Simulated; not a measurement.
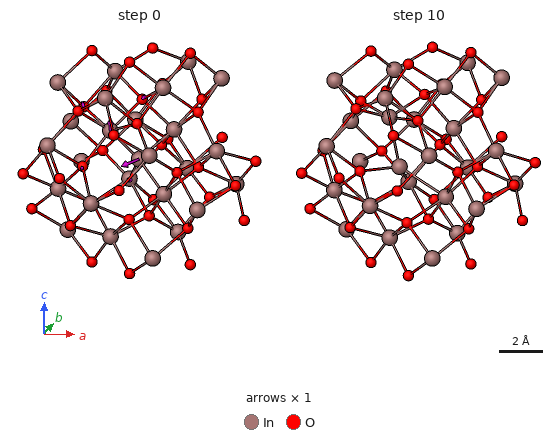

The structure of a defect cell of composition In$_{33}$O$_{47}$ (cell charge −2) before (left) and after (right) a relaxation, at one scale. The purple arrows give the displacements, at their true length.

Style: ball-and-stick. Shown: the atoms within 5.8 Å of the atom that moves most (axes of the cell of the calculation (origin shifted)), slightly off an axis.

All numbers below come from DFT, PBEsol, PAW, plane waves. (plane-wave cutoff 420 eV; k-point mesh 1 × 1 × 1; mesh shifted by (0.25, 0.25, 0.25); collinear spin; atoms relaxed in a fixed cell; force threshold 0.03 eV/Å; at most 80 steps)

Question: Describe what moved and what it gained.

Answer: The largest move is that of an In atom, 0.99 Å along [−3 −2 −1]. Largest moves by element: In 0.99 Å, O 0.29 Å. The lattice vectors keep their values. Among the contacts that change: In–In 2.219 → 3.223 Å, In–O 3.000 → 2.154 Å, In–O 2.132 → 2.872 Å, In–In 2.180 → 2.671 Å. New near contacts form, among them: In–O (3.00 → 2.15 Å). Near contacts open, among them: In–O (2.13 → 2.87 Å). Among the angles between lasting bonds that change: In–In–O 165.8° → 122.0°, In–In–O 101.7° → 70.8°, In–In–O 99.6° → 74.5°. Over 10 geometry steps the energy falls by 7.856 eV per cell of the calculation. Largest force component: 7 eV/Å at the start, 0.018 eV/Å at the end.

Limits of the set-up: the cell is charged, on a uniform background, and energies carry no finite-size correction.

Run time: the PBEsol relaxation behind this (80 atoms in its input) took 22 s (wall time) on one NVIDIA GB300 GPU, with 8 threads of Arm Neoverse V2. The command was `dft run in.yaml --threads 8 --pin off --max-ram 118750MiB --runs-dir r --events-out ev --progress --plain --backend cuda --devices 0,`. The host was shared, and the program was a development build.
